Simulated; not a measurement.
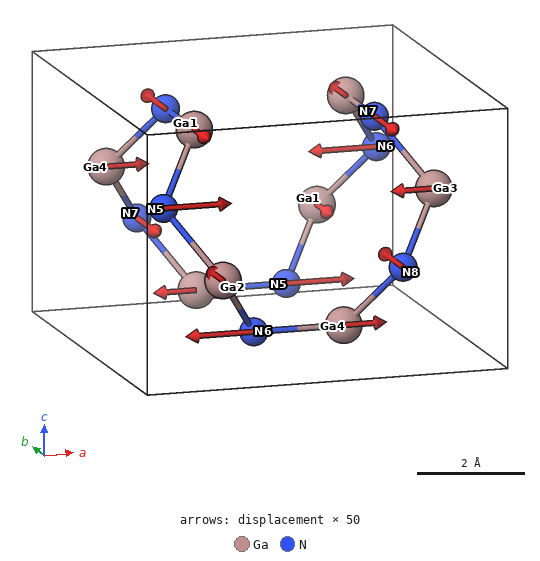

A relaxation of a crystal of GaN (a generated structure, set up in I-42d) (coarse preliminary run). The starting structure is drawn; red arrows show the displacements (the part carried along by the change of the cell is left out), 50 times their true length.

Style: ball-and-stick. Shown: the conventional cell (2 times the calculation's cell), slightly off an axis. Lengths and directions refer to the drawn axes.

All numbers below come from an electronic-structure code, DFT PBE, scalar-relativistic, plane waves, PAW.

Input file:
```yaml
crystal:
  lattice:
    - [-3.54028887, 3.54028887, 2.50336042]
    - [3.54028887, -3.54028887, 2.50336042]
    - [3.54028887, 3.54028887, -2.50336042]
  atoms:
    - { symbol: Ga, position: [0.25000012, 0.125, 0.62500012] }
    - { symbol: Ga, position: [0.49999988, 0.625, 0.37499988] }
    - { symbol: Ga, position: [0.875, 0.50000012, 0.12500012] }
    - { symbol: Ga, position: [0.375, 0.74999988, 0.87499988] }
    - { symbol: "N", position: [0.875, 0.74999988, 0.37499988] }
    - { symbol: "N", position: [0.375, 0.50000012, 0.62500012] }
    - { symbol: "N", position: [0.25000012, 0.625, 0.12500012] }
    - { symbol: "N", position: [0.49999988, 0.125, 0.87499988] }
basis:
  ecutwfc: 420
kpoints:
  mp_grid: { grid: [4, 4, 4] }
hamiltonian:
  xc: pbe
scf:
  occupations: { method: gaussian, width: 0.1 }
  lower_state_search: "off"
output:
  forces: true
  stress: true
  eigenvalues: true
relax:
  adjacent_minimum: "off"
  f_tol: 0.04
  max_steps: 70
  cell: { stress_tol: 0.4 }
```

Command:
```bash
dft run input.yaml --threads 1 --pin off --max-ram 2560MiB --backend cpu --events-out ev --progress --plain --runs-dir out
```

Q: Atoms of which element are displaced furthest, and by how much?

A: Nitrogen: up to 0.027 Å, against 0.017 Å for gallium.

Q: Describe the change and its energy.

A: After 6 accepted moves (8 points after the start) the energy has fallen by 151 meV per atom. Largest force component: 0.42 eV/Å at the start, 0.013 eV/Å at the end. Pressure: 21.38 GPa at the start and 0.02 GPa at the end. At 2 points the geometry stayed and the basis and grid were re-selected for the new cell (energy shift of 9.4 meV per atom at most each time). The largest moves relative to the cell, 0.027 Å, are those of N5, N6, N7 and N8. N6 goes along −a. Largest moves by element: N 0.027 Å, Ga 0.017 Å. Cell: a = b 7.081 → 7.221 Å (+2.0 %), c 5.007 → 5.557 Å (+11.0 %). Volume +15.4 %. Near-neighbour distances that change, for instance: Ga1–N5 1.770 → 1.866 Å, Ga1–N8 1.770 → 1.849 Å. Among the angles between lasting bonds that change: Ga1–N6–Ga2 120.0° → 124.0°, N7–Ga4–N8 120.0° → 123.3°, Ga1–N6–Ga4 120.0° → 118.0°. The space group stays I-42d (No. 122).

Timing: the PBE cell relaxation behind this (8 atoms in its input) took 79 s of wall time on one thread of Arm Neoverse V1, with a peak memory of 0.37 GiB. The host was shared, so the time is rough. The program was a development build.
